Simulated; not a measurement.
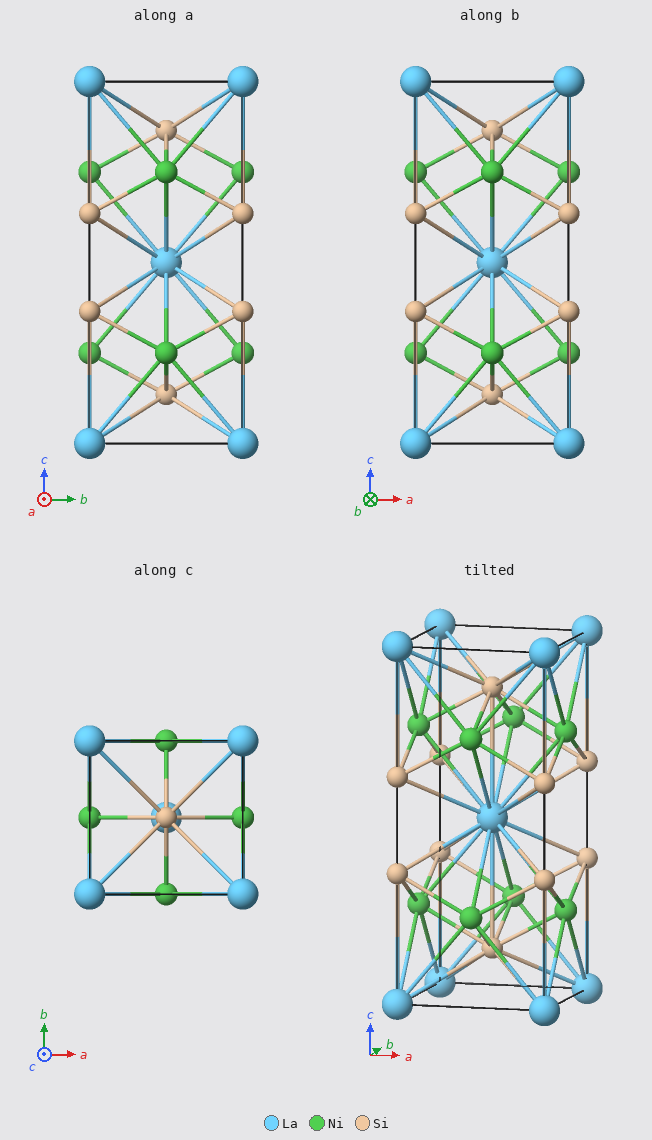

Ball-and-stick drawing of the structure, looking along the a axis, along the b axis, along the c axis and slightly off an axis. Lines trace the edges of the conventional unit cell.

Lattice parameters: a = 4.0993 Å, b = 4.0993 Å, c = 9.6859 Å, α = 90.000°, β = 90.000°, γ = 90.000°.

**Reconstruct the structure as a CIF with its space group and independent sites, with free fractional coordinates to two decimals.**

```cif
data_structure
_symmetry_space_group_name_H-M 'I 4/m m m'
_symmetry_Int_Tables_number 139
_cell_length_a 4.0993
_cell_length_b 4.0993
_cell_length_c 9.6859
_cell_angle_alpha 90.000
_cell_angle_beta 90.000
_cell_angle_gamma 90.000
_cell_volume 162.76
loop_
_atom_site_label
_atom_site_type_symbol
_atom_site_symmetry_multiplicity
_atom_site_Wyckoff_symbol
_atom_site_fract_x
_atom_site_fract_y
_atom_site_fract_z
_atom_site_occupancy
La1 La 2 a 0.00 0.00 0.00 1
Ni1 Ni 4 d 0.00 0.50 0.25 1
Si1 Si 4 e 0.00 0.00 0.36 1
```

Provenance: a structure type known for this compound. Earlier steps of the study may have refined or changed the cell and positions. It was the input of a calculation with the program.

Cost: the r2SCAN single point behind this (5 atoms in its input) took 55 s of wall time on 4 threads of Arm Neoverse V2, with a peak memory of 1.2 GiB. Launch command: `dft run input.yaml --threads 4 --pin off --max-ram 8192MiB --backend cpu --events-out ev --progress --plain --runs-dir out`. The host was shared, so the time is rough. The program was a development build.
